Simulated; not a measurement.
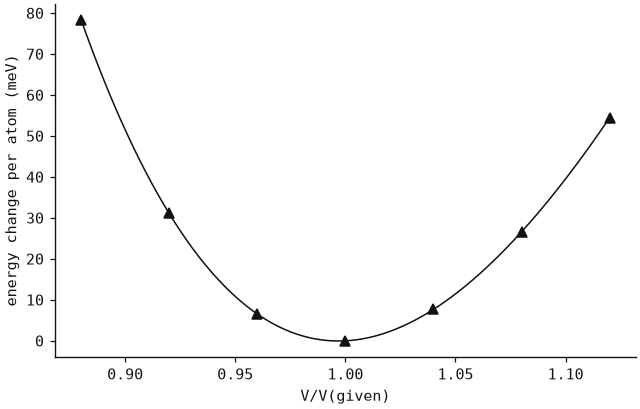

The figure shows the energy change per atom against V/V(given).

Computed with an electronic-structure code: plane-wave DFT, scalar-relativistic PAW made under PBE with cores redone for the functional, no dispersion; the given relaxed cell is scaled uniformly, energy at zero smearing counts from the unscaled cell, pressure at the given Fermi-Dirac smearing is positive in compression. Level: RPBE, no spin polarisation.

For which of these solids was it computed?
A. Re, Fm-3m (No. 225), 15.2 Å³/atom
B. As, Fm-3m (No. 225), 19.7 Å³/atom
C. Hg, Im-3m (No. 229), 103.1 Å³/atom

B, As: energy change per atom from 0.00 meV to 78.33 meV, V0 19.68 Å³/atom, B0 72.9 GPa. The others give: Re, energy change per atom from 0 meV to 300 meV, V0 15.16 Å³/atom, B0 351 GPa; Hg, energy change per atom from −0.12 meV to 2.94 meV, V0 106.7 Å³/atom, B0 0.311 GPa.

For Hg, limits of the calculation: no dispersion: the cell expands far past the measured one.

Timing: 21 timed runs behind this (RPBE equation of state) took 0.36 to 2.1 s of wall time each (median 1 s), on 2 threads of various AMD EPYC and Intel Xeon processors. The hosts were shared, so the times are rough. The program was a development build.
